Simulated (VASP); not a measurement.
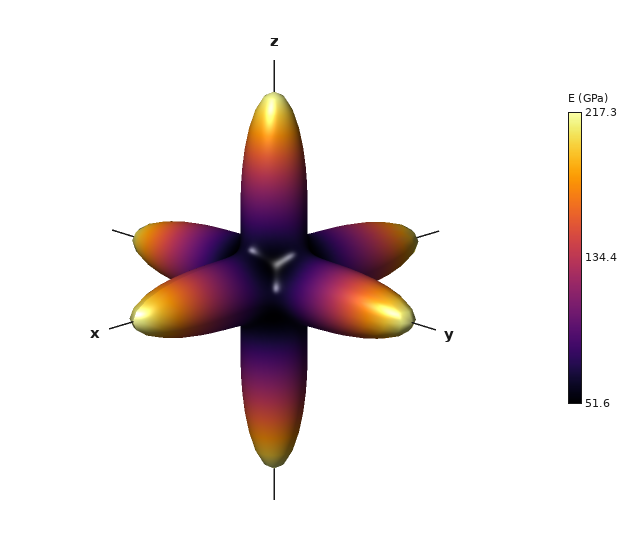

The figure shows the Young's modulus as a surface whose radius and colour give its value in each direction for Cu₃N, space group Pm-3m (No. 221) (cell built by us, not taken from a database).

Structure:
```xyz
4
Lattice="3.8331 0.0000 0.0000 0.0000 3.8331 0.0000 0.0000 0.0000 3.8331" Properties=species:S:1:pos:R:3 pbc="T T T"
N     0.0000    0.0000    0.0000
Cu    1.9165    0.0000    0.0000
Cu    0.0000    1.9165    0.0000
Cu    0.0000    0.0000    1.9165
```

How it was computed, with VASP 6.6.1: plane-wave DFT, no spin polarisation; elastic constants in Voigt order on the axes of the given cell. Level: PBE.

k mesh 10×10×10; occupations Gaussian; smearing width 0.15 eV; potentials VASP PAW PBE potentials, recommended; wave cutoff 600 eV; read at relaxed cell.

The cell shown is the relaxed one, at which the result was read.

Q: Between which limits does E lie over all directions?

A: Over all directions E runs from 52 to 217 GPa, a ratio of 4.2, a strong anisotropy.

Q: What is E along the Cartesian axes and along their diagonal?

A: E is 217 GPa along x, y and z alike, and 52 GPa along the body diagonal x + y + z.

The computed values:

Stiffness matrix C (GPa), Voigt order:
```
       xx     yy     zz    yz    xz    xy
xx  237.4   54.2   54.2   0.0   0.0   0.0
yy   54.2  237.4   54.2   0.0   0.0   0.0
zz   54.2   54.2  237.4   0.0   0.0   0.0
yz    0.0    0.0    0.0  18.1   0.0   0.0
xz    0.0    0.0    0.0   0.0  18.1   0.0
xy    0.0    0.0    0.0   0.0   0.0  18.1
```

The PBE elastic-constant run behind this (4 atoms in its input) took 36 min on 2 MPI ranks of Intel Xeon Platinum 8488C (Sapphire Rapids). The command was `mpirun -np 2 vasp_std > vasp.out`. The host was shared with other jobs.
